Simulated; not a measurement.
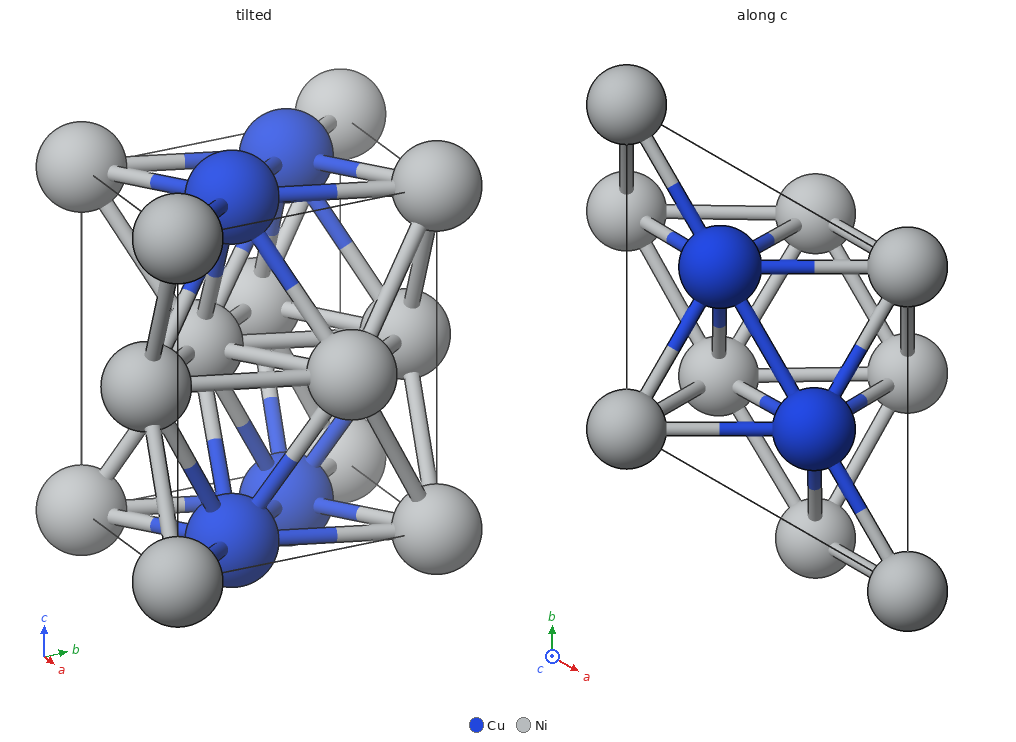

A ball-and-stick rendering, viewed slightly off an axis and along the c axis. The wireframe shows the conventional unit cell. Cell: a = 4.34 Å, b = 4.34 Å, c = 4.14 Å, α = 90.00°, β = 90.00°, γ = 120.00°.

It goes back to a structure type filled with these elements by a generator (whether the compound takes this form wasn't checked). Earlier steps of the study, as a rule a relaxation of our own, may have changed the cell and positions, so they can lie some per cent off the listed ones. It was run through an electronic-structure code as a DFT input.

**What structure is drawn here?**

The structure is one of CuNi2. Space group P-62m (No. 189), lattice primitive hexagonal. Atoms per cell: 6 (2 Cu, 4 Ni). The neighbours of Cu are nine Ni and three Cu in an anticuboctahedral arrangement (about 2.5 Å to Ni, 2.5 Å to Cu). Ni takes two kinds of site: 3g with eight Ni and four Cu in an anticuboctahedral arrangement (about 2.5 Å to Ni, 2.5 Å to Cu); 1a with six Cu and six Ni in an anticuboctahedral arrangement (about 2.5 Å to Cu, 2.5 Å to Ni). The bonds build a three-dimensional framework.

Calculation details: unnamed code, DFT PBE, scalar-relativistic, plane waves, PAW; plane waves up to 420 eV, a 12×12×10 grid in reciprocal space, Gaussian smearing of 0.1 eV, collinear spins.

**Which atoms carry magnetic moments in this run, and how do they order?**

The state reached is ferromagnetic. Sizes: Ni 0.4 to 0.5 μB; net moment 1.7 μB in the run's cell of 6 atoms.

**What is the band gap, if any?**

No gap: in this calculation bands cross the Fermi level.

**Predict the Bader charges.**

Cu +0.04 e; Ni -0.02 e.

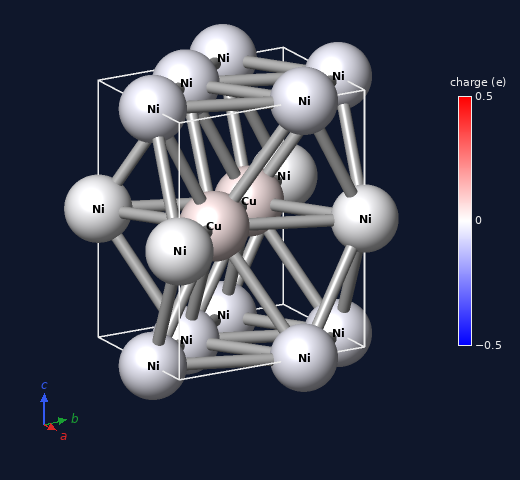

The atoms coloured by those charges. The run's cell of 6 atoms is drawn, so axes and origin can differ from the first picture.

**Does the calculation find this structure at rest?**

Yes. All forces vanish to within 0.01 eV/Å. The pressure is 0.0 GPa, close to zero.

Run time: the run behind this (6 atoms in its input, 2 SCF iterations) took 3 min on 4 threads of Intel Xeon at 2.5 GHz (Skylake/Cascade Lake), with a peak memory of 1.1 GiB. Command: `dft run input.yaml --threads 4 --pin off --max-ram 8192MiB --backend cpu --events-out ev --progress --plain --runs-dir out`. The host was shared, so the time is rough. The program was a development build.
